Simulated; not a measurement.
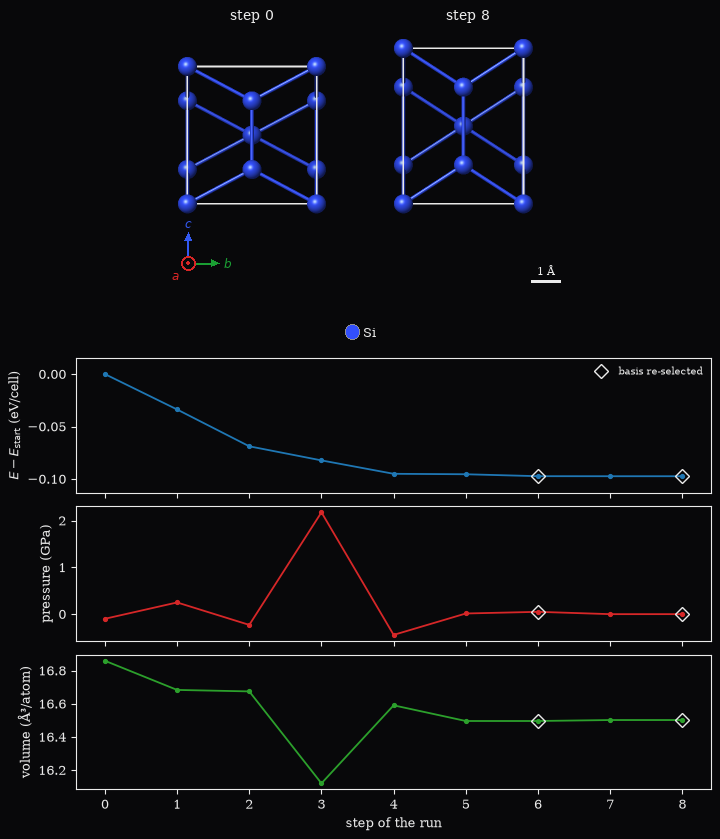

First and last geometry of a relaxation of a crystal of Si (a generated structure, set up in I4/mmm), with the history of the run. Style: ball-and-stick. Shown: the conventional cell (2 times the calculation's cell), along the a axis. Lengths and directions refer to the drawn axes.

Method: DFT PBE, scalar-relativistic, plane waves, PAW. Settings: plane-wave cutoff 420 eV; k-point mesh 14 × 14 × 14; occupations gaussian; smearing width 0.1 eV; no spin polarisation; cell and atoms relaxed; force threshold 0.01 eV/Å; at most 80 steps.

Q: What do the curves and the structures tell?

A: It converged. After 6 accepted moves (8 points after the start) the energy has fallen by 97.4 meV per cell of the calculation. All forces vanish by symmetry, so only the cell relaxes. The pressure goes from −0.10 to 0.00 GPa. The SCF was repeated twice at an unchanged geometry on a basis and grid sized afresh for the cell, which shifted the energy by 1.8 meV per cell of the calculation at most. The atoms keep their places relative to the cell (all moves are under 0.005 Å). The drawn cell changes as follows: a = b 4.564 → 4.244 Å (−7.0 %), c 4.856 → 5.498 Å (+13.2 %); the volume changes by −2.1 %. Some distances before and after: Si–Si 2.428 → 2.749 Å, Si–Si 2.585 → 2.528 Å. Bond angles that change, for instance: Si–Si–Si 124.0° → 114.1°, Si–Si–Si 118.0° → 122.9°, Si–Si–Si 62.0° → 57.1°. The space group stays I4/mmm (No. 139). Cost: 2.3 min on 1 thread of Arm Neoverse N1 (shared host), peak memory 0.42 GiB.
